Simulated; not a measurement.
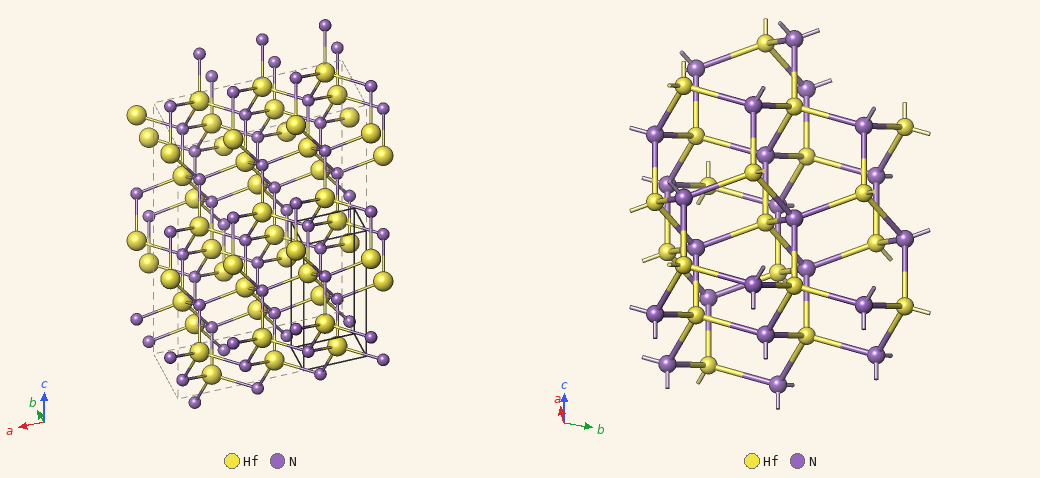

Left: the structure. Right: its underlying net. Nodes are coloured by element. Edges to nodes outside the piece are drawn as stubs.

HfN (space group P6_3mc, No. 186). Coordinates: coordinates from a relaxation with DFT PBE, scalar-relativistic, plane waves, PAW; the starting structure was generated, so it need not be a known form of this composition.

Bonds are taken as Hf–N below 2.4 Å; no other contact counts. Simplification: prune 0- and 1-connected atoms, fold 2-connected ones into links.

The result is a uninodal 4-connected, three-periodic net: Hf and N are 4-connected nodes. It is the lon net, known from lonsdaleite, wurtzite and tridymite. It is a single net, without interpenetration.

```tsv
node	links	point symbol	coordination sequence
Hf and N	4	6⁶	4 12 25 44 67 96
```

Cost: the PBE cell relaxation behind this (4 atoms in its input) needed 2.8 min on one thread of Arm Neoverse V1, with a peak memory of 0.56 GiB. The host was shared, and the program was a development build.
